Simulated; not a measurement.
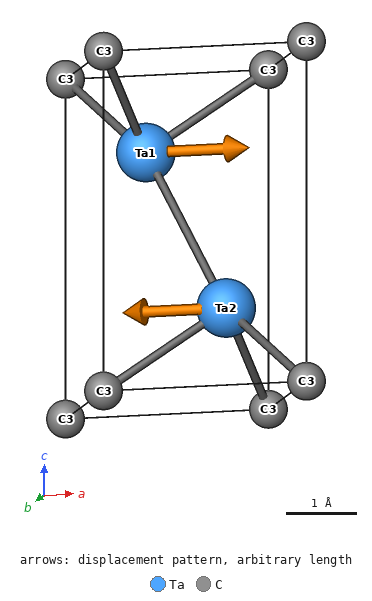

The lowest optical mode of solid Ta2C (a generated structure), space group P-3m1 (No. 164), at the zone centre. Displacements are drawn as orange arrows; their common scale and sign are arbitrary. A ball-and-stick model of the cell of the calculation, seen from a free direction.

Method: DFT PBE, scalar-relativistic, plane waves, PAW.

Input file:
```yaml
crystal:
  lattice:
    - [3.1228723677, 0.0, 0.0]
    - [-1.5614361838, 2.7044868032, 0.0]
    - [0.0, 0.0, 4.9608596075]
  atoms:
    - { symbol: Ta, position: [0.3333333333, 0.6666666667, 0.7473618015] }
    - { symbol: Ta, position: [0.6666666667, 0.3333333333, 0.2526381985] }
    - { symbol: C, position: [0.0, 0.0, 0.0] }
basis:
  ecutwfc: 420
kpoints:
  mp_grid: { grid: [18, 18, 10] }
hamiltonian:
  xc: pbe
scf:
  occupations: { method: fermi_dirac, width: 0.15 }
output:
  eigenvalues: true
phonons:
  method: dfpt
  eigenvectors: true
```

Run as
```bash
dft run input.yaml --threads 1 --pin off --max-ram 2560MiB --backend cpu --events-out ev --progress --plain --runs-dir out
```

The frequencies depend somewhat on the k-mesh and the smearing.

Q: Is this crystal at a minimum with respect to the drawn distortion?

A: Yes: this softest mode has a real frequency, and so have all others here. That speaks for this wave vector alone: the rest of the zone wasn't checked in this run. This is the E_g mode (doubly degenerate; one member of the set is drawn) at 15.4 meV, the lowest optical level, Raman-active by symmetry. The C atoms stay at rest; all motion is along a; atoms of one kind move against one another, with no net shift of their sublattice.

Timing: the PBE phonon run behind this took 6.8 min of wall time on one thread of Intel Xeon at 2.7 GHz, with a peak memory of 1.9 GiB. The host was shared, and the program was a development build.
